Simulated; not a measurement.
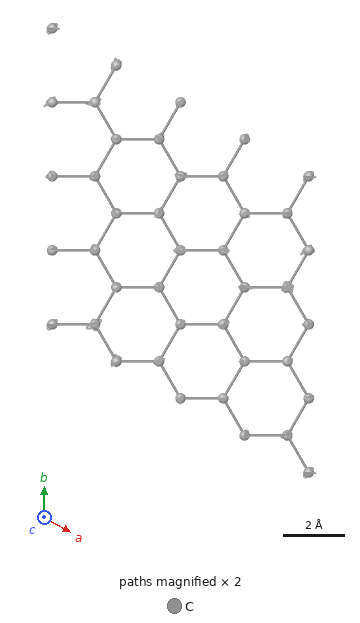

First-principles dynamics of a slab of graphene monolayer (32 atoms in the cell), 160 fs long. Lines trace each atom's path, in the colour of its element; spheres stand at the starting positions. The excursions are magnified 2 times. Seen along the c axis in the simulation cell, with the vacuum cut short.

The calculation used DFT PBE-D3(BJ), scalar-relativistic, plane waves, PAW. Run with plane-wave cutoff 420 eV; k-point mesh 1 × 1 × 1; Fermi-Dirac smearing 0.02 eV; Langevin thermostat (NVT); set temperature 900 K; time step 1 fs; friction 0.005 per fs.

Question: Describe the motion.

Answer: Root-mean-square distances from the starting positions over the second half, with the common drift of all atoms taken out: C 0.14 Å. That is small against the typical shortest distance between atoms in the first frame, about 1.4 Å: the atoms vibrate about their sites and the arrangement holds. The mean temperature in the second half is 678 K (standard deviation 76 K). The potential energy still changes at the end, so equilibrium isn't shown. The potential energy in the second half lies on average 86.3 meV per atom above the first frame.

PAW datasets: the set soft_1.

Time and hardware: the PBE-D3(BJ) dynamics run behind this (32 atoms in its input) needed 15 min of wall time on one thread of Arm Neoverse V2, with a peak memory of 0.77 GiB. The command was `dft run input.yaml --threads 1 --pin off --max-ram 3072MiB --backend cpu --events-out ev --progress --plain --runs-dir out`. The host was shared, so the time is rough. The program was a development build.
